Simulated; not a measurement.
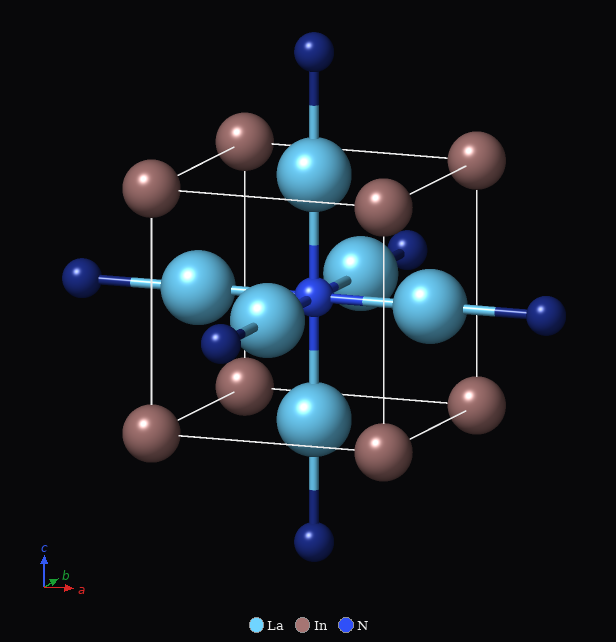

The figure gives a ball-and-stick picture of the atoms, viewed slightly off an axis. One conventional unit cell is framed, with atoms on its boundary repeated. Bonded atoms from the next cells complete the picture, in fainter colours.

Bonds shown: La–N up to 3.18 Å (cut-off distances).

> Work out the formula from the picture.

La3InN. The cell holds 3 La, 1 In, 1 N, counting shared atoms by their share.

> State the lattice type.

Primitive cubic.

> To which structure type does it belong?

Cubic antiperovskite.

The model was built from a structure type known for this compound. The cell was then strained or its atoms displaced on purpose. A calculation with the program used it as input.

At this level of theory the cell isn't at rest (compressed, at 4 GPa), so its distances can differ from those at equilibrium, the more so the softer the solid.

The PBE single point behind this (5 atoms in its input) took 2.6 s of wall time on 4 threads of Intel Xeon Platinum 8259CL (Skylake/Cascade Lake), with a peak memory of 0.56 GiB. The host was shared, so the time is rough. The program was a development build.
